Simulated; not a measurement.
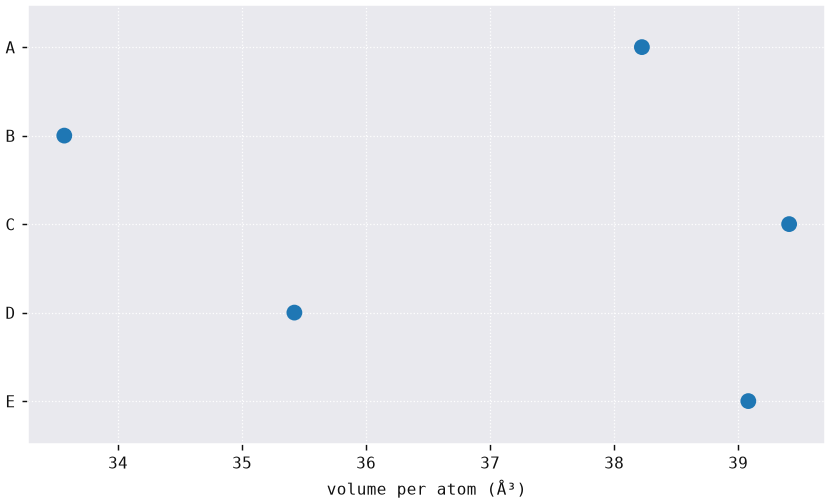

Plotted: volume per atom by functional for TlI. The labels are replaced by letters. In alphabetical order the cases are: HSE06; LDA; PBE; PBEsol; r2SCAN.

How it was computed, with an electronic-structure code: relaxed lattice of one prototype by several density functionals, zero stress, symmetry kept, spin-unpolarised plane waves. All runs: no spin-orbit coupling.

- prototype: CsCl
- atoms in cell: 2
- periodic directions: 3

Q: Which letter stands for which functional?

A: A: r2SCAN (38.2 Å³); B: LDA (33.6 Å³); C: PBE (39.4 Å³); D: PBEsol (35.4 Å³); E: HSE06 (39.1 Å³).

Run times: 5 timed runs behind this took 14 s to 2.3 min of wall time each (median 36 s), on 2 threads of Intel Xeon at 2.5 GHz (Skylake/Cascade Lake). Shared hosts; development build.
